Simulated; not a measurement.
System: PaH₃, space group Fm-3m (No. 225) (cell built by us, not taken from a database).

The given structure:
```yaml
crystal:
  lattice:
    - [0.00000, 2.72300, 2.72300]
    - [2.72300, 0.00000, 2.72300]
    - [2.72300, 2.72300, 0.00000]
  atoms:
    - { symbol: Pa, position: [0.00000, 0.00000, 0.00000] }
    - { symbol: H, position: [0.50000, 0.50000, 0.50000] }
    - { symbol: H, position: [0.25000, 0.25000, 0.25000] }
    - { symbol: H, position: [0.75000, 0.75000, 0.75000] }
```

Computed with an electronic-structure code: plane-wave density functional theory, PAW datasets, Gaussian smearing 0.05 eV: several starts of the open shells under a Hubbard U at the geometry and magnetic order given; energies are counted from the lowest state found. Level: PBE+U, collinear spin, no spin-orbit coupling. Hubbard U_eff: Pa 3 eV.

PAW set soft_2; wave cutoff 420 eV; k mesh of first row 6×6×6.

Key: 1 = carried from the relaxation (signs u) 1.4 μB; 2 = from atoms, symmetry kept, no search for lower states (signs u) 1.4 μB; 3 = from atoms, default search (signs u) 1.4 μB; 4 = typed occupation matrices real harmonics drawn at random, symmetry off (signs u) 1.4 μB; 5 = typed occupation matrices random orbitals, symmetry off (signs u) 1.4 μB; 6 = from atoms, wider search (signs u) 1.4 μB.

What does the calculation give for the energy relative to the first start of each start?

Among these starts the lowest are no. 1, no. 3, no. 5 and no. 6, which are equal within what the calculation resolves; the next, no. 4, is 26 meV/atom higher. In rising order: no. 1 (0), no. 3 (0), no. 5 (0), no. 6 (0), no. 4 (26), no. 2 (120), in meV/atom. The largest moment, in μB, is 1.293 for no. 1, 1.133 for no. 2, 1.293 for no. 3, 1.033 for no. 4, 1.293 for no. 5 and 1.293 for no. 6. The pressure, in GPa, is −0.34 for no. 1, −4.41 for no. 2, −0.34 for no. 3, −4.28 for no. 4, −0.34 for no. 5 and −0.34 for no. 6.

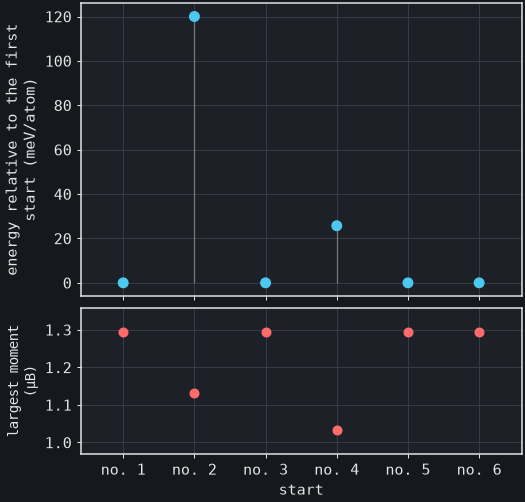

Cost: 6 of the runs behind this (PBE+U single point; inputs of 4 atoms) took 6.8 s to 2.1 min of wall time each (median 63 s), on 2 threads (processor not recorded). Launch command: `dft run input.yaml --threads 2 --pin off --max-ram 2662MiB --backend cpu --events-out ev --progress --plain --runs-dir out`. The program was a development build.
